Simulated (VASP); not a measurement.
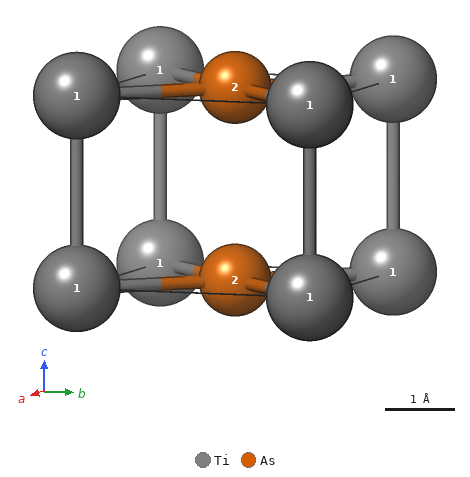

**Figure 1.** The starting structure (ball-and-stick view of the cell of the calculation, seen slightly off an axis; atoms are numbered from 1 in the order of the input). Near neighbours in the crystal (not all of them lie inside the picture): Ti has 4 As at 2.54 Å and 2 Ti at 2.81 Å; As has 4 Ti at 2.54 Å.

## TiAs: geometry relaxation (part 1 of 2)

TiAs (2 atoms in the cell), computed with Kohn-Sham DFT of a periodic cell, PBE, VASP PAW PBE potentials, recommended, no spin polarisation (VASP 6.6.1).

The structure was built on a prototype by a generator; it need not be a known phase.

OSZICAR:
```
N       E                     dE             d eps       ncg     rms          rms(c)
DAV:   1     0.129411923525E+03    0.12941E+03   -0.91571E+03  1800   0.160E+03
DAV:   2    -0.387357357978E+01   -0.13329E+03   -0.12970E+03  1856   0.377E+02
DAV:   3    -0.140653928501E+02   -0.10192E+02   -0.97945E+01  2888   0.954E+01
DAV:   4    -0.144558783752E+02   -0.39049E+00   -0.38648E+00  2288   0.163E+01
DAV:   5    -0.144730197172E+02   -0.17141E-01   -0.17115E-01  2616   0.297E+00    0.978E+00
DAV:   6    -0.132157464111E+02    0.12573E+01   -0.13421E+01  2364   0.381E+01    0.426E+00
DAV:   7    -0.129501747272E+02    0.26557E+00   -0.20837E+00  2312   0.156E+01    0.233E+00
DAV:   8    -0.129494988591E+02    0.67587E-03   -0.23983E-01  2292   0.545E+00    0.685E-01
DAV:   9    -0.129426312563E+02    0.68676E-02   -0.46979E-02  2376   0.263E+00    0.183E-01
DAV:  10    -0.129432298067E+02   -0.59855E-03   -0.26814E-03  2360   0.589E-01    0.935E-02
DAV:  11    -0.129430730580E+02    0.15675E-03   -0.83457E-04  2432   0.349E-01    0.290E-02
DAV:  12    -0.129430732910E+02   -0.23300E-06   -0.36817E-05  2244   0.730E-02    0.114E-02
DAV:  13    -0.129430718317E+02    0.14593E-05   -0.38125E-06  2384   0.228E-02    0.408E-03
DAV:  14    -0.129430717968E+02    0.34910E-07   -0.60260E-07  2464   0.804E-03
   1 F= -.12943072E+02 E0= -.12940997E+02  d E =-.129431E+02
       N       E                     dE             d eps       ncg     rms          rms(c)
DAV:   1    -0.145557030985E+02   -0.16126E+01   -0.32217E+01  2240   0.852E+01    0.115E+01
DAV:   2    -0.135958021354E+02    0.95990E+00   -0.18732E+01  2572   0.505E+01    0.399E+00
DAV:   3    -0.129439718527E+02    0.65183E+00   -0.26700E+00  2340   0.158E+01    0.107E+00
DAV:   4    -0.129426490594E+02    0.13228E-02   -0.31770E-01  2484   0.344E+00    0.457E-01
DAV:   5    -0.129551931974E+02   -0.12544E-01   -0.60226E-02  2600   0.214E+00    0.578E-01
DAV:   6    -0.129666252356E+02   -0.11432E-01   -0.25734E-02  2984   0.124E+00    0.189E-01
DAV:   7    -0.129682478495E+02   -0.16226E-02   -0.35920E-03  2280   0.446E-01    0.315E-02
DAV:   8    -0.129682840917E+02   -0.36242E-04   -0.47187E-04  2500   0.173E-01    0.464E-02
DAV:   9    -0.129683219363E+02   -0.37845E-04   -0.97948E-05  2084   0.995E-02    0.987E-03
DAV:  10    -0.129683228823E+02   -0.94604E-06   -0.17197E-05  2580   0.251E-02    0.640E-03
DAV:  11    -0.129683225314E+02    0.35095E-06   -0.12943E-06  2120   0.119E-02    0.510E-04
DAV:  12    -0.129683225451E+02   -0.13766E-07   -0.53795E-08  1228   0.195E-03
   2 F= -.12968323E+02 E0= -.12966740E+02  d E =-.252507E-01
       N       E                     dE             d eps       ncg     rms          rms(c)
DAV:   1    -0.131346630735E+02   -0.16634E+00   -0.33885E+00  2204   0.266E+01    0.337E+00
DAV:   2    -0.130099554869E+02    0.12471E+00   -0.11591E+00  2416   0.134E+01    0.103E+00
DAV:   3    -0.129752839844E+02    0.34672E-01   -0.18574E-01  2268   0.410E+00    0.473E-01
DAV:   4    -0.129731246135E+02    0.21594E-02   -0.36405E-02  2040   0.181E+00    0.201E-01
DAV:   5    -0.129750538317E+02   -0.19292E-02   -0.45407E-03  2412   0.563E-01    0.872E-02
DAV:   6    -0.129756872070E+02   -0.63338E-03   -0.16872E-03  2760   0.201E-01    0.877E-02
DAV:   7    -0.129758876610E+02   -0.20045E-03   -0.88115E-04  2272   0.279E-01    0.713E-02
DAV:   8    -0.129759053336E+02   -0.17673E-04   -0.20269E-04  1960   0.162E-01    0.158E-02
DAV:   9    -0.129759124291E+02   -0.70955E-05   -0.10489E-05  2220   0.317E-02    0.314E-03
DAV:  10    -0.129759127270E+02   -0.29790E-06   -0.24072E-06  2592   0.861E-03    0.347E-04
DAV:  11    -0.129759127529E+02   -0.25882E-07   -0.46495E-08  1132   0.217E-03
   3 F= -.12975913E+02 E0= -.12974121E+02  d E =-.328410E-01
       N       E                     dE             d eps       ncg     rms          rms(c)
DAV:   1    -0.130136159138E+02   -0.37703E-01   -0.12563E+00  1800   0.161E+01    0.115E+00
DAV:   2    -0.129861457750E+02    0.27470E-01   -0.65536E-02  2008   0.291E+00    0.494E-01
DAV:   3    -0.129794715936E+02    0.66742E-02   -0.88726E-03  2268   0.973E-01    0.108E-01
DAV:   4    -0.129793340369E+02    0.13756E-03   -0.11672E-03  2312   0.295E-01    0.664E-02
DAV:   5    -0.129793045964E+02    0.29441E-04   -0.24801E-04  2416   0.197E-01    0.231E-02
DAV:   6    -0.129793069911E+02   -0.23947E-05   -0.26283E-05  2348   0.579E-02    0.926E-03
DAV:   7    -0.129793061553E+02    0.83581E-06   -0.52964E-06  2340   0.230E-02    0.213E-03
DAV:   8    -0.129793061053E+02    0.49985E-07   -0.18022E-07  1704   0.456E-03
   4 F= -.12979306E+02 E0= -.12977581E+02  d E =-.339335E-02
       N       E                     dE             d eps       ncg     rms          rms(c)
DAV:   1    -0.129802599346E+02   -0.95378E-03   -0.32774E-02  1800   0.261E+00    0.170E-01
DAV:   2    -0.129796607942E+02    0.59914E-03   -0.17541E-03  2012   0.457E-01    0.864E-02
DAV:   3    -0.129794460376E+02    0.21476E-03   -0.33433E-04  2248   0.201E-01    0.212E-02
DAV:   4    -0.129794378419E+02    0.81957E-05   -0.54196E-05  2344   0.770E-02    0.105E-02
DAV:   5    -0.129794375974E+02    0.24446E-06   -0.67592E-06  2180   0.309E-02    0.375E-03
DAV:   6    -0.129794375464E+02    0.51023E-07   -0.55550E-07  2176   0.763E-03
   5 F= -.12979438E+02 E0= -.12977702E+02  d E =-.352479E-02
```

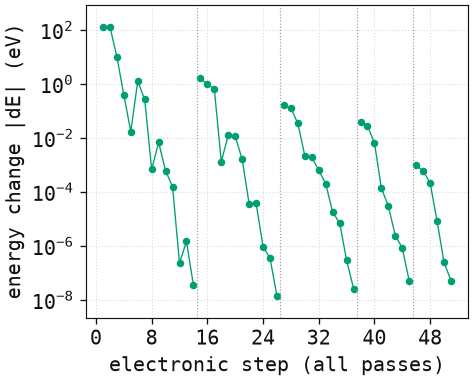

**Figure 2.** Convergence of the self-consistent field: energy change |dE| against the electronic step. Each stretch between dotted lines is the SCF of one geometry step of a relaxation. The 5 ionic steps take 6 to 14 electronic steps each. The density is held fixed in the first few steps, and dE rises again when its update begins.

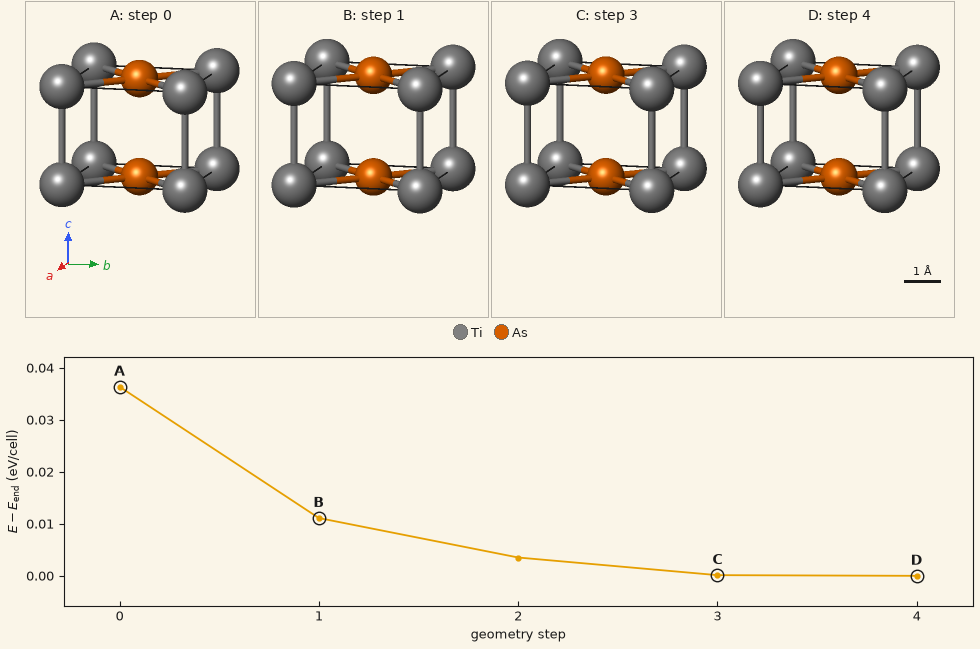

**Figure 3.** Frames of the relaxation (ball-and-stick view of the cell of the calculation, seen slightly off an axis) above the curves, on which the letters mark them (steps are counted from 0).

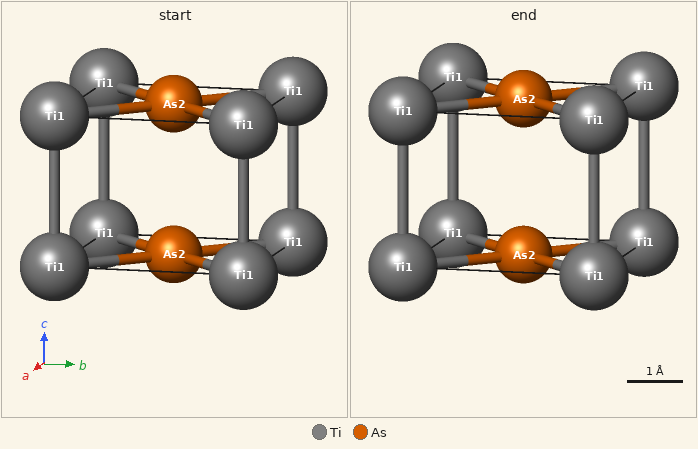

**Figure 4.** Before (left) and after (right) the relaxation, at one scale (ball-and-stick view of the cell of the calculation, seen slightly off an axis). The energy falls by 36.4 meV per cell of the calculation in 4 geometry steps. All forces vanish by symmetry, so only the cell relaxes. No atom moves by more than 0.005 Å relative to the cell. The drawn cell changes as follows: a = b 3.586 → 3.627 Å (+1.1 %), c 2.809 → 2.907 Å (+3.5 %); the volume changes by +5.8 %. Distances before and after: Ti1–Ti1 2.809 → 2.907 Å, Ti1–As2 2.536 → 2.564 Å. The space group stays P4/mmm (No. 123). (Atoms are counted from 1 in the order of the input.)

Parts of OUTCAR:
```
PREC = Accurate
   ENCUT = 600
   EDIFF = 1E-7
   ISMEAR = 0
   LREAL = F
   LASPH = T
   NELM = 60
   ISIF = 3
   GGA = PE
   IBRION = 2
   NSW = 60
   EDIFFG = -0.01

 ion  position               nearest neighbor table
   1  0.000  0.000  0.000-   2 2.54   2 2.54   2 2.54   2 2.54
   2  0.500  0.500  0.000-   1 2.54   1 2.54   1 2.54   1 2.54

  LATTYP: Found a simple tetragonal cell.
 ALAT       =     3.5863300000
 C/A-ratio  =     0.7833411872

  Lattice vectors:

 A1 = (   3.5863300000,   0.0000000000,   0.0000000000)
 A2 = (   0.0000000000,   3.5863300000,   0.0000000000)
 A3 = (   0.0000000000,   0.0000000000,   2.8093200000)

Analysis of symmetry for initial positions (statically):
=====================================================================
 Subroutine PRICEL returns:
 Original cell was already a primitive cell.

 Routine SETGRP: Setting up the symmetry group for a
 simple tetragonal supercell.

 Subroutine GETGRP returns: Found 16 space group operations
 (whereof 16 operations were pure point group operations)
 out of a pool of 16 trial point group operations.

The static configuration has the point symmetry D_4h.

Analysis of symmetry for dynamics (positions and initial velocities):
=====================================================================
 Subroutine PRICEL returns:
 Original cell was already a primitive cell.

 Routine SETGRP: Setting up the symmetry group for a
 simple tetragonal supercell.

 Subroutine GETGRP returns: Found 16 space group operations
 (whereof 16 operations were pure point group operations)
 out of a pool of 16 trial point group operations.

The dynamic configuration has the point symmetry D_4h.

 Subroutine INISYM returns: Found 16 space group operations
 (whereof 16 operations are pure point group operations),
 and found     1 'primitive' translations

----------------------------------------------------------------------------------------

                                     Primitive cell

  volume of cell :      36.1328

  direct lattice vectors                    reciprocal lattice vectors
     3.586330000  0.000000000  0.000000000     0.278836582  0.000000000  0.000000000
     0.000000000  3.586330000  0.000000000     0.000000000  0.278836582  0.000000000
     0.000000000  0.000000000  2.809320000     0.000000000  0.000000000  0.355958025

  length of vectors
     3.586330000  3.586330000  2.809320000     0.278836582  0.278836582  0.355958025

  position of ions in fractional coordinates (direct lattice)
     0.000000000  0.000000000  0.000000000
     0.500000000  0.500000000  0.000000000

  ion indices of the primitive-cell ions
   primitive index   ion index
                 1           1
                 2           2

----------------------------------------------------------------------------------------

 KPOINTS: Automatic mesh

Automatic generation of k-mesh.
 Grid dimensions read from file:
 generate k-points for:    8    8    9

 Generating k-lattice:

  Cartesian coordinates                     Fractional coordinates (reciprocal lattice)
     0.034854573  0.000000000  0.000000000     0.125000000  0.000000000  0.000000000
     0.000000000  0.034854573  0.000000000     0.000000000  0.125000000  0.000000000
     0.000000000  0.000000000  0.039550892     0.000000000  0.000000000  0.111111111

  Length of vectors
     0.034854573  0.034854573  0.039550892

  Shift w.r.t. Gamma in fractional coordinates (k-lattice)
     0.000000000  0.000000000  0.000000000

 Subroutine IBZKPT returns following result:
 ===========================================

 Found     75 irreducible k-points:

 Following reciprocal coordinates:
            Coordinates               Weight
  0.000000  0.000000  0.000000      1.000000
  0.125000  0.000000  0.000000      4.000000
  0.250000  0.000000  0.000000      4.000000
  0.375000  0.000000  0.000000      4.000000
  0.500000  0.000000  0.000000      2.000000
  0.125000  0.125000  0.000000      4.000000
  0.250000  0.125000  0.000000      8.000000
  0.375000  0.125000  0.000000      8.000000
  0.500000  0.125000  0.000000      4.000000
  0.250000  0.250000  0.000000      4.000000
  0.375000  0.250000  0.000000      8.000000
  0.500000  0.250000  0.000000      4.000000
  0.375000  0.375000  0.000000      4.000000
  0.500000  0.375000  0.000000      4.000000
  0.500000  0.500000  0.000000      1.000000
  0.000000  0.000000  0.111111      2.000000
  0.125000  0.000000  0.111111      8.000000
  0.250000  0.000000  0.111111      8.000000
  0.375000  0.000000  0.111111      8.000000
  0.500000  0.000000  0.111111      4.000000
  0.125000  0.125000  0.111111      8.000000
  0.250000  0.125000  0.111111     16.000000
  0.375000  0.125000  0.111111     16.000000
  0.500000  0.125000  0.111111      8.000000
 [... further k-points ...]
   k-points           NKPTS =     75   k-points in BZ     NKDIM =     75   number of bands    NBANDS=     12
   number of dos      NEDOS =    301   number of ions     NIONS =      2
   total plane-waves  NPLWV =  21600
   dimension x,y,z NGX =    30 NGY =   30 NGZ =   24
   dimension x,y,z NGXF=    60 NGYF=   60 NGZF=   48
   ions per type =               1   1
   NGX,Y,Z   is equivalent  to a cutoff of  13.91, 13.91, 14.20 a.u.
   NGXF,Y,Z  is equivalent  to a cutoff of  27.81, 27.81, 28.40 a.u.
 SYSTEM =  unknown system
   PREC   = accura    normal or accurate (medium, high low for compatibility)
   ISTART =      0    job   : 0-new  1-cont  2-samecut
   ICHARG =      2    charge: 1-file 2-atom 10-const
   ISPIN  =      1    spin polarized calculation?
   LNONCOLLINEAR =      F non collinear calculations
   LSORBIT =      F    spin-orbit coupling
   LASPH  =      T    aspherical Exc in radial PAW
   ENCUT  =  600.0 eV  44.10 Ry    6.64 a.u.   7.16  7.16  5.61*2*pi/ulx,y,z
   NELM   =     60;   NELMIN=  2; NELMDL= -5     # of ELM steps
   EDIFF  = 0.1E-06   stopping-criterion for ELM
   LREAL  =      F    real-space projection
   EDIFFG = -.1E-01   stopping-criterion for IOM
   NSW    =     60    number of steps for IOM
   IBRION =      2    ionic relax: 0-MD 1-quasi-New 2-CG
   NFREE  =      1    steps in history (QN), initial steepest desc. (CG)
   ISIF   =      3    stress and relaxation
   ISYM   =      2    0-nonsym 1-usesym 2-fastsym
   POTIM  = 0.5000    time-step for ionic-motion
   TEBEG  =    0.0;   TEEND  =   0.0 temperature during run
   PSTRESS=    0.0 pullay stress
   NELECT =      17.0000    total number of electrons
   NUPDOWN=      -1.0000    fix difference up-down
   EMIN   =  10.00;   EMAX   =-10.00  energy-range for DOS
   EFERMI =   0.00;   METHOD = LEGACY
   ISMEAR =     0;   SIGMA  =   0.05  broadening in eV -4-tet -1-fermi 0-gaus
   EFERMI_NEDOS =   21; number of points for ismear=-14 and -15
   IALGO  =     38    algorithm
   IMIX   =      4    mixing-type and parameters
     AMIX     =   0.40;   BMIX     =  1.00
     AMIX_MAG =   1.60;   BMIX_MAG =  1.00
  volume/ion in A,a.u.               =      18.07       121.92
  Fermi-wavevector in a.u.,A,eV,Ry     =   1.273280  2.406150 22.058334  1.621242
  Thomas-Fermi vector in A             =   2.406112
   LORBIT       =      0    0 simple, 1 ext, 2 COOP (PROOUT), +10 PAW based schemes
   GGA     = PE    functional components
   LHFCALC =     F    Hartree Fock is set to
   AEXX    =    0.0000 exact exchange contribution
   IVDW    =     0    specifies the selected vdW correction
   LEPSILON=     F    determine dielectric tensor
   LRPA    =     F    only Hartree local field effects (RPA)
 conjugate gradient relaxation of ions
 non-spin polarized calculation
 Gauss-broadening in eV      SIGMA  =   0.05
  energy-cutoff  :      600.00
  volume of cell :       36.13
 maximum number of plane-waves:      1236
 NGX is ok and might be reduce to    30
   NGX = 15   NGY = 15   NGZ = 11

--------------------------------------- Ionic step        1  -------------------------------------------

 number of electron      16.9999999 magnetization

 Free energy of the ion-electron system (eV)
  ---------------------------------------------------
  ext. energy  EPLUGINS =         0.00000000
  ---------------------------------------------------
  free energy    TOTEN  =       -12.94307180 eV

  energy without entropy =      -12.93892292  energy(sigma->0) =      -12.94099736

------------------------ aborting loop because EDIFF is reached ----------------------------------------
```

The PBE cell relaxation behind this (2 atoms in its input) needed 1.7 min on one MPI rank of Intel Xeon Platinum 8488C (Sapphire Rapids). Launch command: `mpirun -np 1 vasp_std > vasp.out`. The host was shared with other jobs.
